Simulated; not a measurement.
# Mo/SiC/TaN: conductance against the thickness of the layer, part 4 of 7

Aim: the conductance of Mo/SiC/TaN junctions as the barrier thickens. The lower electrode is Mo bcc(001), the upper one TaN rock salt(001); the barrier is SiC zinc blende(001) (C and C faces). In the first transport cell, after relaxation, the nearest pair of electrode and barrier is Mo–C at 2.40 Å, at a slant, at the lower face and Ta–C at 2.19 Å, at a slant, at the upper one. All share a net of side 3.15 Å, which strains the lower electrode by +0.0 %, the upper one by +0.8 % and the barrier by +1.7 %, against typed lattice constants near PBE's. The first steps treat the bulk electrodes alone.

PBE DFT, plane waves, PAW files (the session's first sound run).

So far, transmission at the Fermi level (a spin, zone mean): step 5 (transmission over a wide range of energy) 0.00147. Also channels of the lower lead: step 5 1.62.

## Step 6: Conductance on a fine mesh, atomic planes in the barrier 5, gap between the electrodes 7.19 Å

Level of this step: PBE DFT, plane waves, PAW files; ballistic transmission by layer matching between semi-infinite leads.

System of this step: Mo/SiC/TaN. The cell holds 40 atoms: 11 Mo, 3 C, 2 Si, 12 N and 12 Ta. Its edges and angles: a = 3.150 Å, b = 3.150 Å, c = 61.342 Å, α = 90.0°, β = 90.0°, γ = 90.0°. Regions: left electrode, 11 atoms (11 Mo); barrier, 5 atoms (3 C and 2 Si); right electrode, 24 atoms (12 N and 12 Ta). Vacuum lies along c.

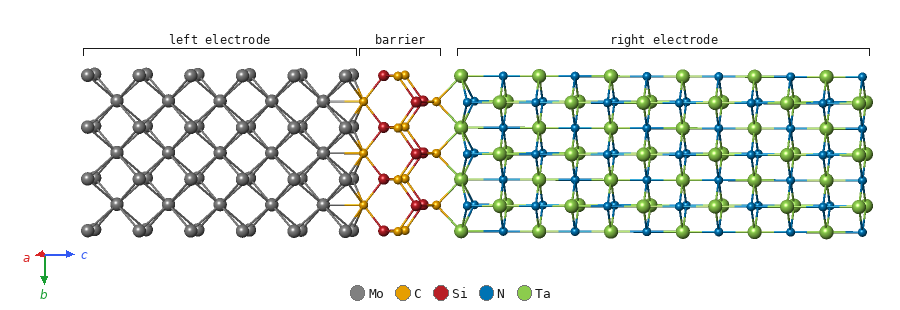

The cell of this step (molybdenum grey, carbon orange, silicon red, nitrogen blue, tantalum green). 1×3×1 cells are drawn. Some periodic images of atoms are drawn too.

The conductance needs T(E) within ten thermal energies of the Fermi level, on steps under 1.5 kT, and a finer mesh (26×26), since the current can rest on few wavevectors.

File input.yaml:

```yaml
crystal:
  lattice:
    - [3.15, 0.0, 0.0]
    - [0.0, 3.15, 0.0]
    - [0.0, 0.0, 61.3424976164]
  atoms:
    - { symbol: Mo, position: [0.0, 0.0, 0.1141133842] }
    - { symbol: Mo, position: [0.5, 0.5, 0.1399292115] }
    - { symbol: Mo, position: [0.0, 0.0, 0.1657450388] }
    - { symbol: Mo, position: [0.5, 0.5, 0.191560866] }
    - { symbol: Mo, position: [0.0, 0.0, 0.2173766933] }
    - { symbol: Mo, position: [0.5, 0.5, 0.2431925206] }
    - { symbol: Mo, position: [0.0, 0.0, 0.2690083479] }
    - { symbol: Mo, position: [0.5, 0.5, 0.2948241751] }
    - { symbol: Mo, position: [0.0, 0.0, 0.3206400024] }
    - { symbol: Mo, position: [0.5, 0.5, 0.3464558297] }
    - { symbol: Mo, position: [0.0, 0.0, 0.3720289339] }
    - { symbol: C, position: [0.5, 0.5, 0.386681567] }
    - { symbol: Si, position: [0.5, 0.0, 0.4068642312] }
    - { symbol: C, position: [0.0, 0.0, 0.4246828711] }
    - { symbol: Si, position: [0.0, 0.5, 0.4428735506] }
    - { symbol: C, position: [0.5, 0.5, 0.4596598526] }
    - { symbol: "N", position: [0.0, 0.5, 0.4939750174] }
    - { symbol: Ta, position: [0.5, 0.0, 0.4844304467] }
    - { symbol: "N", position: [0.5, 0.0, 0.5265151703] }
    - { symbol: Ta, position: [0.0, 0.5, 0.5265151703] }
    - { symbol: "N", position: [0.0, 0.5, 0.5624523148] }
    - { symbol: Ta, position: [0.5, 0.0, 0.5624523148] }
    - { symbol: "N", position: [0.5, 0.0, 0.5983894594] }
    - { symbol: Ta, position: [0.0, 0.5, 0.5983894594] }
    - { symbol: "N", position: [0.0, 0.5, 0.6343266039] }
    - { symbol: Ta, position: [0.5, 0.0, 0.6343266039] }
    - { symbol: "N", position: [0.5, 0.0, 0.6702637485] }
    - { symbol: Ta, position: [0.0, 0.5, 0.6702637485] }
    - { symbol: "N", position: [0.0, 0.5, 0.706200893] }
    - { symbol: Ta, position: [0.5, 0.0, 0.706200893] }
    - { symbol: "N", position: [0.5, 0.0, 0.7421380376] }
    - { symbol: Ta, position: [0.0, 0.5, 0.7421380376] }
    - { symbol: "N", position: [0.0, 0.5, 0.7780751821] }
    - { symbol: Ta, position: [0.5, 0.0, 0.7780751821] }
    - { symbol: "N", position: [0.5, 0.0, 0.8140123267] }
    - { symbol: Ta, position: [0.0, 0.5, 0.8140123267] }
    - { symbol: "N", position: [0.0, 0.5, 0.8499494712] }
    - { symbol: Ta, position: [0.5, 0.0, 0.8499494712] }
    - { symbol: "N", position: [0.5, 0.0, 0.8858866158] }
    - { symbol: Ta, position: [0.0, 0.5, 0.8858866158] }
kpoints:
  mp_grid: { grid: [8, 8, 1] }
scf:
  occupations: { method: fermi_dirac, width: 0.1 }
  max_iter: 150
hamiltonian:
  xc: pbe
output:
  transmission:
    kmesh: [26, 26]
    e_range: [-0.26, 0.27]
    de: 0.0375
    leads: [[4, 5], [28, 30]]
```

Launch:

```bash
> dft run input.yaml --threads 4 --pin off --max-ram 12288MiB --backend cpu --events-out ev --progress --plain --runs-dir out
```

Numbers of over 12 decimals in the logs are rounded to 6 here.

Log:

```text
[...]
Crystal: 40 atoms, lattice volume = 608.671 Å³
Basis set: ecut = 420 eV, 11989 PW (Γ)
Bands: 235, of which v1, the nominal top of the filled ones, is band 195 counted from 1 (194 counted from 0)
Symmetry: 4 space group operations
[...]
k-points: 25 of 64
[...]
SCF iter   1: F=—  HF=-180351.242089 eV  |F-HF|=—  |Δ(HF+E_count)|=         —  Δρ=1.08e-2  dr2=1.32e2  ethr=1.77e-3  ⟨swp⟩=8.3  Hψ=27536  notcnv=0
[...]
SCF iter  11: F=-180350.832111 eV  HF=-180350.832111 eV  |F-HF|=2.81e-8  |Δ(HF+E_count)|=   2.88e-9  Δρ=6.23e-7  dr2=3.03e-8  ethr=2.56e-11  ⟨swp⟩=2.3  Hψ=10693  notcnv=0
SCF 1 converged in 11 iterations: F = -180350.832111 eV  dr2 = 3.03e-8
[...]
transmission: 1118 of 11172 steps passed
transmission: 2235 of 11172 steps passed
[...]
transmission: 11172 of 11172 steps passed
SCF converged after 11 iterations
Free energy (F): -180350.832111 eV
[...]
Internal energy: -180350.063174 eV  (E = F + TS)
E sigma→0 (E₀):  -180350.447643 eV
Entropy (-TS):   -0.768937 eV (-19.223 meV/atom)
Fermi energy:    15.076982 eV
[...]
--- Band table (eV; the first three rows and the last of 25) ---
  k-point 0: bands = [... 191 lower, 13.9772, 14.0010, 14.0060, 14.2259, 14.2736, 14.3164, 14.3375, 14.3542, ... 36 higher]
  k-point 1: bands = [... 191 lower, 13.8258, 13.9311, 14.1426, 14.2287, 14.3461, 14.4371, 14.4577, 14.4696, ... 36 higher]
  k-point 2: bands = [... 191 lower, 14.2569, 14.2883, 14.3282, 14.4874, 14.5688, 14.6816, 14.7449, 14.9005, ... 36 higher]
  k-point 24: bands = [... 191 lower, 15.1167, 15.1555, 15.7220, 15.8810, 15.9030, 16.0917, 16.1181, 16.2936, ... 36 higher]
--- Transmission ---
  basis      : 89 plane waves across, 57 finite elements along
  points     : 196, standing for a mesh of 26 x 26
  filling    : by the input's occupations and mesh, since the crystals that have channels conduct as metals do. If one of these is a semiconductor, that mesh has misplaced its level
[...]
filled         : 30.3 meV under the level at which it is neutral
    channels       : 1.612426e0 a spin
    conductance    : 1.2492e15 S/m² at 300 K; may be off by some 0.0 % by where its bands' edges are placed, 4.4 % from the k-mesh, 0.2 % from the distance to neutral
    slowest decay  : 0.0639 /Å at (0.4615, 0.1923)
[...]
filled         : 7.2 meV over the level at which it is neutral
    channels       : 1.906805e0 a spin
[...]
slowest decay  : 0.0055 /Å at (0.4615, 0.3846)
  junction   : crystal 0 to crystal 1, 14.82 to 41.52 Å
    transmission   : 4.695213e-2 a spin
    conductance    : 3.6214e13 S/m² at 300 K (2.3761e13 on every other point, 3.5897e13 on every other energy)
    error estimate : 0.9 % from the energy spacing and 0.2 % from band edges of the leads and from resonances (wavevectors taken as independent; lower de), 34.8 % from the k-mesh, 60.4 % from the steps of its leads' Hamiltonians or their offsets (lay more layers), 6.7 % from the distance to neutral
    resistance     : 2.6874e-2 Ω µm² beyond half of each lead's own
```

Wall time 12 min (4 threads of Arm Neoverse V2, shared host); peak memory 4.4 GiB.

This step gave:

* free energy: -180350.8321 eV
* Fermi energy: 15.08 eV
* transmission at the Fermi level (a spin, zone mean): 0.04695
* channels of the lower lead: 1.612
* channels of the upper lead: 1.907
* potential step in the lower lead: 47 meV
* ballistic conductance of the lower lead: 1.25e15 S/m²
* potential step in the upper lead: 6.8 meV
* ballistic conductance of the upper lead: 1.47e15 S/m²
* junction conductance: 3.62e13 S/m²
* error estimates by source, in the log's order: 0.9, 0.2, 34.8, 60.4, 6.7 %
* resistance-area product beyond the leads: 0.02687 Ω um²

One spin. Table of transmission, zone mean by energy, zero at the Fermi level:

```tsv
energy (eV)	transmission, zone mean
-0.260	0.0446
-0.223	0.0450
-0.185	0.0450
-0.147	0.0455
-0.110	0.0397
-0.072	0.0395
-0.035	0.0406
0.003	0.0470
0.040	0.0501
0.077	0.0516
0.115	0.0664
0.152	0.0558
0.190	0.0617
0.228	0.0666
0.265	0.0685
```

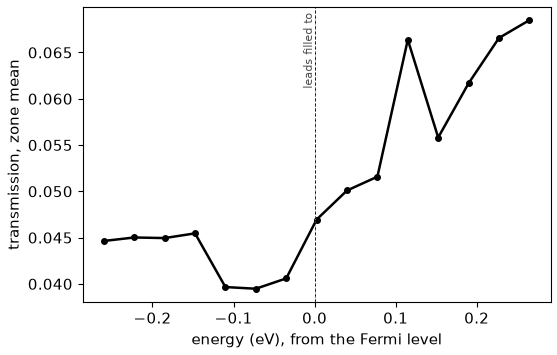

Transmission, zone mean against energy.

One spin. Open channels, zone mean against energy, zero at the Fermi level:

```tsv
energy (eV)	lower lead	upper lead
-0.260	1.49	1.80
-0.223	1.52	1.92
-0.185	1.58	1.88
-0.147	1.61	1.88
-0.110	1.61	1.91
-0.072	1.60	1.86
-0.035	1.59	1.85
0.003	1.61	1.91
0.040	1.58	1.90
0.077	1.55	1.88
0.115	1.66	1.91
0.152	1.70	1.92
0.190	1.81	1.97
0.228	1.85	1.96
0.265	1.90	1.94
```

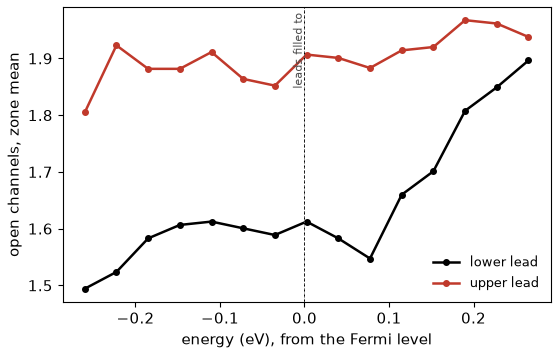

Open channels, zone mean, plotted against energy.

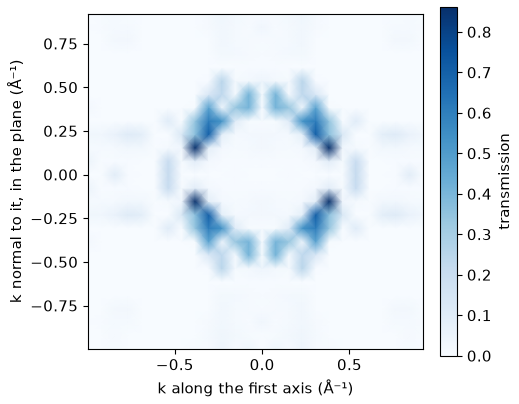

Transmission over k1 and k2. At 0.0025 eV from the Fermi level.

G = 3.6e13 S/m² (1/G = 0.0276 Ω µm²). The largest error estimate is 60 %, from the leads' potential steps. In the worse lead the potential repeats within 47 meV, which the program flags as too much for a lead, so G carries that doubt. By hand, Landauer's formula with T at one energy: G = (e²/h) ΣT / A = 3.874e-5 S × 0.0939 / 9.922 Å² = 3.7e13 S/m², with T summed over both spins. The printed value averages T over the Fermi window and is 0.99 times this.

## Step 7: Conductance, atomic planes in the barrier 7, gap between the electrodes 9.34 Å

System of this step: Mo/SiC/TaN. The cell holds 42 atoms: 11 Mo, 4 C, 3 Si, 12 N and 12 Ta. Its edges and angles: a = 3.150 Å, b = 3.150 Å, c = 63.499 Å, α = 90.0°, β = 90.0°, γ = 90.0°. Regions: left electrode, 11 atoms (11 Mo); barrier, 7 atoms (4 C and 3 Si); right electrode, 24 atoms (12 N and 12 Ta). Vacuum lies along c.

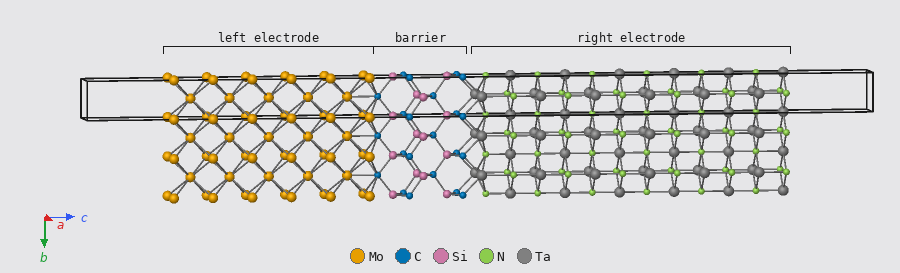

The cell of this step (molybdenum orange, carbon blue, silicon pink, nitrogen green, tantalum grey). 1×3×1 cells are drawn. Some periodic images of atoms are drawn too.

Barrier layers are added or taken out in the middle, and the relaxed faces stay.

File input.yaml:

```yaml
crystal:
  lattice:
    - [3.15, 0.0, 0.0]
    - [0.0, 3.15, 0.0]
    - [0.0, 0.0, 63.4993818144]
  atoms:
    - { symbol: Mo, position: [0.0, 0.0, 0.1102372937] }
    - { symbol: Mo, position: [0.5, 0.5, 0.1351762344] }
    - { symbol: Mo, position: [0.0, 0.0, 0.1601151752] }
    - { symbol: Mo, position: [0.5, 0.5, 0.185054116] }
    - { symbol: Mo, position: [0.0, 0.0, 0.2099930568] }
    - { symbol: Mo, position: [0.5, 0.5, 0.2349319976] }
    - { symbol: Mo, position: [0.0, 0.0, 0.2598709384] }
    - { symbol: Mo, position: [0.5, 0.5, 0.2848098792] }
    - { symbol: Mo, position: [0.0, 0.0, 0.3097488199] }
    - { symbol: Mo, position: [0.5, 0.5, 0.3346877607] }
    - { symbol: Mo, position: [0.0, 0.0, 0.359392223] }
    - { symbol: C, position: [0.5, 0.5, 0.37354715] }
    - { symbol: Si, position: [0.5, 0.0, 0.3930442694] }
    - { symbol: C, position: [0.0, 0.0, 0.4102576633] }
    - { symbol: Si, position: [0.0, 0.5, 0.4276406267] }
    - { symbol: C, position: [0.5, 0.5, 0.4442574263] }
    - { symbol: Si, position: [0.5, 0.0, 0.4617974708] }
    - { symbol: C, position: [0.0, 0.0, 0.4780135923] }
    - { symbol: "N", position: [0.5, 0.0, 0.5111631735] }
    - { symbol: Ta, position: [0.0, 0.5, 0.5019428034] }
    - { symbol: "N", position: [0.0, 0.5, 0.5425980347] }
    - { symbol: Ta, position: [0.5, 0.0, 0.5425980347] }
    - { symbol: "N", position: [0.5, 0.0, 0.5773145019] }
    - { symbol: Ta, position: [0.0, 0.5, 0.5773145019] }
    - { symbol: "N", position: [0.0, 0.5, 0.612030969] }
    - { symbol: Ta, position: [0.5, 0.0, 0.612030969] }
    - { symbol: "N", position: [0.5, 0.0, 0.6467474362] }
    - { symbol: Ta, position: [0.0, 0.5, 0.6467474362] }
    - { symbol: "N", position: [0.0, 0.5, 0.6814639034] }
    - { symbol: Ta, position: [0.5, 0.0, 0.6814639034] }
    - { symbol: "N", position: [0.5, 0.0, 0.7161803705] }
    - { symbol: Ta, position: [0.0, 0.5, 0.7161803705] }
    - { symbol: "N", position: [0.0, 0.5, 0.7508968377] }
    - { symbol: Ta, position: [0.5, 0.0, 0.7508968377] }
    - { symbol: "N", position: [0.5, 0.0, 0.7856133048] }
    - { symbol: Ta, position: [0.0, 0.5, 0.7856133048] }
    - { symbol: "N", position: [0.0, 0.5, 0.820329772] }
    - { symbol: Ta, position: [0.5, 0.0, 0.820329772] }
    - { symbol: "N", position: [0.5, 0.0, 0.8550462392] }
    - { symbol: Ta, position: [0.0, 0.5, 0.8550462392] }
    - { symbol: "N", position: [0.0, 0.5, 0.8897627063] }
    - { symbol: Ta, position: [0.5, 0.0, 0.8897627063] }
kpoints:
  mp_grid: { grid: [8, 8, 1] }
scf:
  occupations: { method: fermi_dirac, width: 0.1 }
  max_iter: 150
hamiltonian:
  xc: pbe
output:
  transmission:
    kmesh: [26, 26]
    e_range: [-0.26, 0.27]
    de: 0.0375
    leads: [[4, 5], [30, 32]]
```

Log:

```text
[...]
Crystal: 42 atoms, lattice volume = 630.073 Å³
Basis set: ecut = 420 eV, 12421 PW (Γ)
Bands: 241, of which v1, the nominal top of the filled ones, is band 199 counted from 1 (198 counted from 0)
Symmetry: 4 space group operations
[...]
k-points: 25 of 64
[...]
SCF iter   1: F=—  HF=-181238.301265 eV  |F-HF|=—  |Δ(HF+E_count)|=         —  Δρ=1.01e-2  dr2=1.21e2  ethr=1.77e-3  ⟨swp⟩=8.6  Hψ=29175  notcnv=0
[...]
SCF iter  11: F=-181237.899083 eV  HF=-181237.899083 eV  |F-HF|=2.41e-8  |Δ(HF+E_count)|=   4.92e-9  Δρ=5.98e-7  dr2=2.61e-8  ethr=2.51e-11  ⟨swp⟩=7.9  Hψ=15137  notcnv=0
SCF 1 converged in 11 iterations: F = -181237.899083 eV  dr2 = 2.61e-8
[...]
transmission: 1196 of 11956 steps passed
transmission: 2392 of 11956 steps passed
[...]
transmission: 11956 of 11956 steps passed
SCF converged after 11 iterations
Free energy (F): -181237.899083 eV
[...]
Internal energy: -181237.118958 eV  (E = F + TS)
E sigma→0 (E₀):  -181237.509020 eV
Entropy (-TS):   -0.780125 eV (-18.574 meV/atom)
Fermi energy:    14.898137 eV
[...]
--- Band table (eV; the first three rows and the last of 25) ---
  k-point 0: bands = [... 195 lower, 13.8038, 13.8237, 13.8299, 14.0630, 14.1391, 14.1612, 14.1766, 14.3030, ... 38 higher]
  k-point 1: bands = [... 195 lower, 13.6491, 13.7577, 13.9662, 14.0651, 14.1775, 14.2605, 14.2790, 14.2906, ... 38 higher]
  k-point 2: bands = [... 195 lower, 14.0787, 14.1205, 14.1583, 14.3105, 14.3918, 14.5037, 14.5672, 14.7243, ... 38 higher]
  k-point 24: bands = [... 195 lower, 14.9387, 14.9779, 15.1449, 15.7068, 15.7071, 15.9128, 15.9399, 16.0472, ... 38 higher]
--- Transmission ---
  basis      : 89 plane waves across, 61 finite elements along
  points     : 196, standing for a mesh of 26 x 26
[...]
filled         : 29.8 meV under the level at which it is neutral
    channels       : 1.612426e0 a spin
[...]
slowest decay  : 0.0642 /Å at (0.4615, 0.1923)
[...]
filled         : 7.3 meV over the level at which it is neutral
    channels       : 1.906805e0 a spin
[...]
slowest decay  : 0.0055 /Å at (0.4615, 0.3846)
  junction   : crystal 0 to crystal 1, 14.82 to 43.68 Å
    transmission   : 2.747150e-2 a spin
[...]
resistance     : 4.2532e-2 Ω µm² beyond half of each lead's own
```

The job ended after 15 min (4 threads; peak memory 4.7 GiB).

Numbers from this step:

- free energy: -181237.8991 eV
- Fermi energy: 14.90 eV
- transmission at the Fermi level (a spin, zone mean): 0.02747
- potential step in the lower lead: 47.3 meV
- potential step in the upper lead: 6.6 meV
- junction conductance: 2.31e13 S/m²
- error estimates by source, in the log's order: 2.9, 0.3, 42.2, 61.7, 6.2 %
- resistance-area product beyond the leads: 0.04253 Ω um²

One spin. Table of transmission, zone mean by energy, zero at the Fermi level:

```tsv
energy (eV)	transmission, zone mean
-0.260	0.0158
-0.223	0.0231
-0.185	0.0228
-0.147	0.0196
-0.110	0.0265
-0.072	0.0262
-0.035	0.0283
0.003	0.0275
0.040	0.0348
0.077	0.0351
0.115	0.0310
0.152	0.0329
0.190	0.0382
0.228	0.0359
0.265	0.0351
```

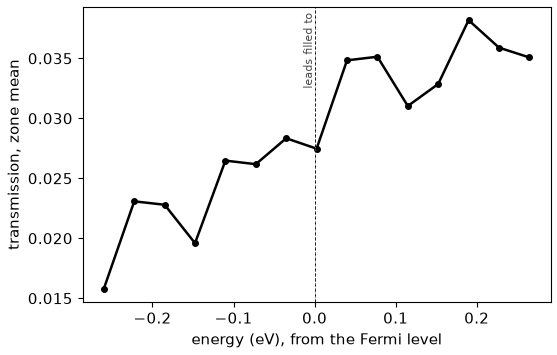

Transmission, zone mean, plotted against energy.

One spin. The open channels, zone mean by energy, zero at the Fermi level:

```tsv
energy (eV)	lower lead	upper lead
-0.260	1.49	1.80
-0.223	1.52	1.92
-0.185	1.58	1.88
-0.147	1.59	1.88
-0.110	1.61	1.91
-0.072	1.59	1.86
-0.035	1.59	1.85
0.003	1.61	1.91
0.040	1.58	1.90
0.077	1.55	1.88
0.115	1.66	1.91
0.152	1.70	1.92
0.190	1.81	1.97
0.228	1.85	1.96
0.265	1.90	1.94
```

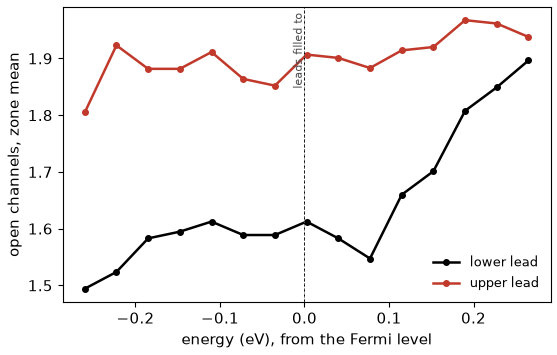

Open channels, zone mean, plotted against energy.

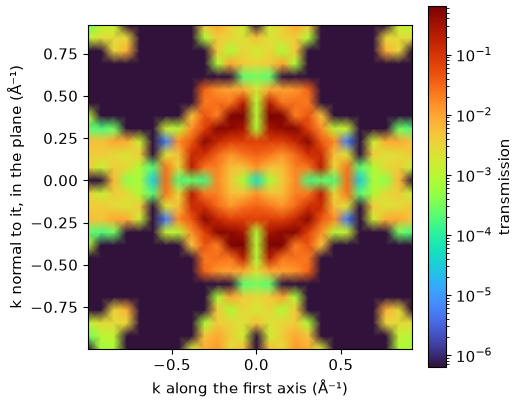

Transmission over k1 and k2. At 0.0025 eV from the Fermi level; zeros and values more than six decades under the largest are shown at that floor.

G = 2.3e13 S/m² (1/G = 0.0433 Ω µm²), 0.64 times the step before of this kind, a change inside the error estimates. The largest error estimate is 62 %, from the leads' potential steps. In the worse lead the potential repeats within 47 meV, which the program flags as too much for a lead, so G carries that doubt.

[end of part 4 of 7]

[Logs are printed without paths, hosts, clocks, repeated set-up lines and the standing remarks that a program may print on its own settings, such as how far it seeks lower states.]

[Hosts, paths, dates, database ids (printed as entryN), source tags and the programs' standing remarks are cut or masked in the printed files.]
